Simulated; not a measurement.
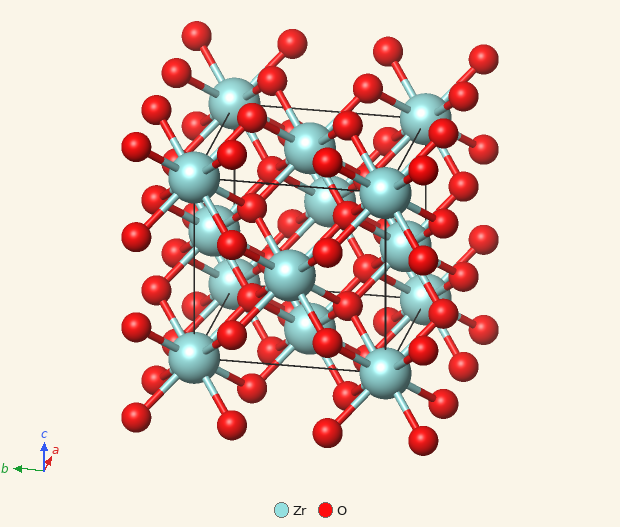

The compound is ZrO₂ (space group Fm-3m, No. 225), taken as the end point of a relaxation with DFT, r2SCAN, plane waves, PAW; the starting structure was generated, so it need not be a known form of this composition.

Bonds are taken as O–Zr below 2.5 Å. Simplification: prune 0- and 1-connected atoms, fold 2-connected ones into links.

Q: What kind of net remains, and which atoms are its nodes?

A: A binodal (4,8)-connected, three-periodic net: O is a 4-connected node; Zr is an 8-connected node, in the ratio 2:1.

Q: Does the net have a name?

A: It is the flu net, known from fluorite.

Q: Is the net interpenetrated?

A: It is a single net, without interpenetration.

Q: Give the first eight terms of the coordination sequence (nodes one, two, three … edges away).

A: O: 4, 22, 24, 82, 64, 182, 124, 322; Zr: 8, 12, 48, 42, 128, 92, 248, 162.

The simplified net, drawn on the atoms' positions. Nodes are coloured by element. Edges to nodes outside the piece are drawn as stubs.

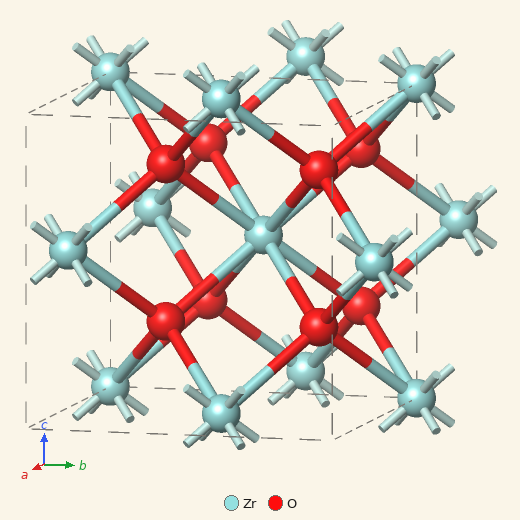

The r2SCAN relaxation behind this (3 atoms in its input) took 6.4 s of wall time on 2 threads of Arm Neoverse V1. The command was `dft run input.yaml --threads 2 --pin off --max-ram 2211MiB --backend cpu --events-out ev --progress --plain --runs-dir out`. The host was shared with other jobs. The program was a development build.
